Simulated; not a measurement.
Input

```
crystal:
  lattice:
    - [5.3390263645, 0.0, 0.0]
    - [0.0, 6.3843589594, 0.0]
    - [0.0, 0.0, 5.1576403523]
  atoms:
    - { symbol: Si, position: [0.4785221842, 0.0, 0.7276399507] }
    - { symbol: Si, position: [0.0214778158, 0.0, 0.7276399507] }
    - { symbol: Si, position: [0.5214778158, 0.0, 0.2723600493] }
    - { symbol: Si, position: [0.9785221842, 0.0, 0.2723600493] }
    - { symbol: Si, position: [0.0, 0.3022142553, 0.0] }
    - { symbol: Si, position: [0.5, 0.6977857447, 0.0] }
    - { symbol: Si, position: [0.0, 0.6977857447, 0.0] }
    - { symbol: Si, position: [0.5, 0.3022142553, 0.0] }
basis:
  ecutwfc: 420
kpoints:
  mp_grid: { grid: [8, 6, 8] }
hamiltonian:
  xc: pbe
scf:
  occupations: { method: gaussian, width: 0.1 }
output:
  forces: true
  stress: true
  eigenvalues: true
  write_density: true
  write_potential: true
  elf: true
  volumetric_format: npy
relax:
  adjacent_minimum: "off"
  f_tol: 0.01
  max_steps: 80
  cell: { stress_tol: 0.05 }
```

Command:

```sh
dft run input.yaml --threads 1 --pin off --max-ram 2560MiB --backend cpu --events-out ev --progress --plain --runs-dir out
```

Below, planes, directions and counts refer to the conventional cell (a = 5.69 Å, b = 5.79 Å, c = 5.60 Å, α = 90.00°, β = 90.00°, γ = 90.00°).

The fields are those of the relaxed geometry.

Space group Pmma; a structure generated by program, which may or may not match a known phase.

Level of theory: DFT PBE, scalar-relativistic, plane waves, PAW.

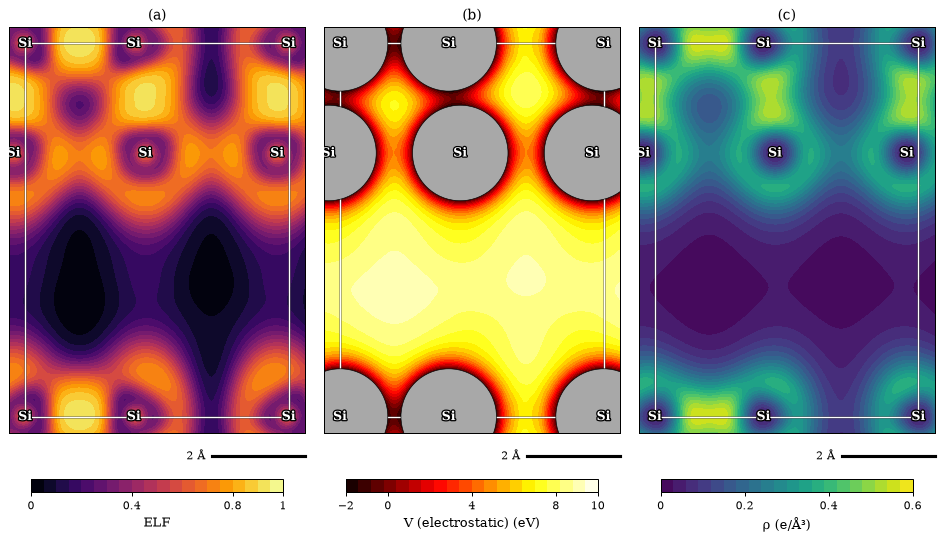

Si. (a) electron localisation function; (b) electrostatic potential (local pseudopotential plus Hartree) felt by an electron; (c) valence charge density (pseudo) on the (011̄) plane of the conventional cell. Grey discs cover the atomic cores in the potential map.

The density is the valence pseudo-density of a PAW calculation; it isn't the true density close to the nuclei.

What do the fields say about this system?

Answer.
- The plane passes through Si nuclei.
- Si–Si (2.35 Å): ρ at the midpoint is about 0.56 e/Å³; the ELF peaks at about 0.95 between the atoms.
- Si–Si (2.38 Å): ρ at the midpoint is about 0.52 e/Å³; the ELF peaks at about 0.90 between the atoms.
- Between the atoms the lowest density in this plane is 0.01 e/Å³.
- Outside the cores the potential energy rises away from the atoms and is highest about 2.5 Å from the nearest atoms; its zero is arbitrary.

The PBE cell relaxation behind this (8 atoms in its input) took 8.7 min of wall time on one thread of Arm Neoverse V1, with a peak memory of 0.62 GiB. The host was shared with other jobs. The program was a development build.
